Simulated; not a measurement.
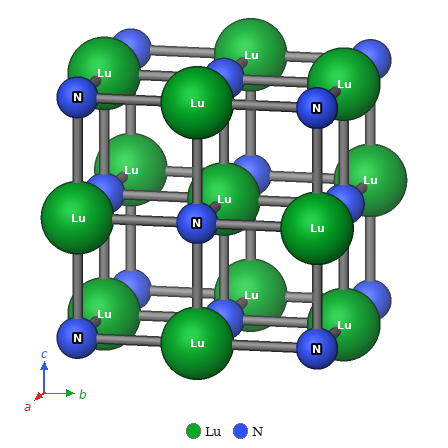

System: LuN, space group Fm-3m (No. 225) (cell built by us, not taken from a database). The picture shows the conventional cell.

Input file:
```
crystal:
  lattice:
    - [0.0, 2.3507201999, 2.3507201999]
    - [2.3507201999, 0.0, 2.3507201999]
    - [2.3507201999, 2.3507201999, 0.0]
  atoms:
    - { symbol: Lu, position: [0.5, 0.5, 0.5] }
    - { symbol: "N", position: [0.0, 0.0, 0.0] }
basis:
  ecutwfc: 420
  ecutrho_ratio: 4
kpoints:
  mp_grid: { grid: [12, 12, 12] }
hamiltonian:
  xc: pbesol
scf:
  occupations: { method: gaussian, width: 0.15 }
output: {}
phonons:
  method: fd
  supercell: [3, 3, 3]
  qpath:
    path:
      - [[0.0, 0.0, 0.0], [0.5, 0.0, 0.5], [0.625, 0.25, 0.625]]
      - [[0.375, 0.375, 0.75], [0.0, 0.0, 0.0], [0.5, 0.5, 0.5], [0.5, 0.25, 0.75], [0.5, 0.0, 0.5]]
    npoints: 6
  temperatures: { t_min: 0, t_max: 1000, t_step: 100 }
```

Launched with:
```bash
dft run input.yaml --threads 4 --pin off --max-ram 8192MiB --backend cpu --events-out ev --progress --plain --runs-dir out
```

How it was computed, with an electronic-structure code: plane-wave density functional theory, PAW datasets, Gaussian smearing 0.15 eV: harmonic lattice thermodynamics at fixed volume from displacements in the supercell given; kB is Boltzmann's constant. Level: PBEsol, no spin polarisation.

PAW set soft_2; wave cutoff 420 eV; k mesh of unit cell 12×12×12; supercell (3, 3, 3).

What does the calculation give for the phonon free energy, phonon entropy and phonon heat capacity against temperature? The temperature takes the values 100, 200, 300, 400, 500, 600, 700, 800, 900, 1000 K.

The phonon free energy falls from 51 meV/atom at temperature 100 K to −273 meV/atom at 1000 K. The phonon entropy rises from 0.800 kB/atom at temperature 100 K to 6.227 kB/atom at 1000 K. The phonon heat capacity rises from 1.218 kB/atom at temperature 100 K to 2.944 kB/atom at 1000 K. The zero point phonon energy is 53.8 meV/atom.

```
temperature (K)  phonon free energy (meV/atom)  phonon entropy (kB/atom)  phonon heat capacity (kB/atom)
            100                             51                     0.800                           1.218
            200                             39                     1.940                           2.077
            300                             19                     2.871                           2.489
            400                            -10                     3.617                           2.686
            500                            -43                     4.229                           2.790
            600                            -82                     4.743                           2.850
            700                           -125                     5.186                           2.888
            800                           -171                     5.573                           2.914
            900                           -221                     5.917                           2.931
           1000                           -273                     6.227                           2.944
```

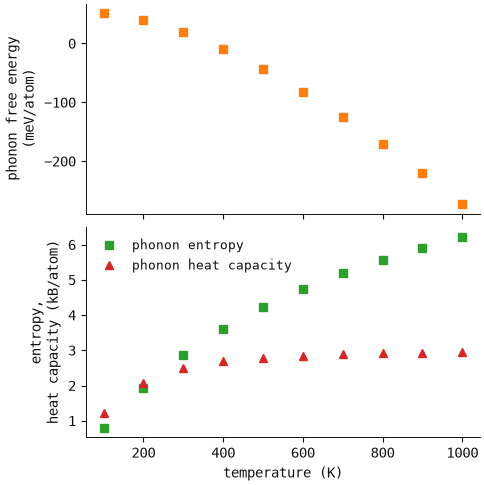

Keep in mind: a metal or a gap under 0.1 eV, low and unstable modes depend on mesh and smearing.

Timing: the PBEsol phonon run behind this took 9.6 min on 4 threads of Intel Xeon 6975P-C (Granite Rapids), with a peak memory of 5.9 GiB. The host was shared with other jobs. The program was a development build.
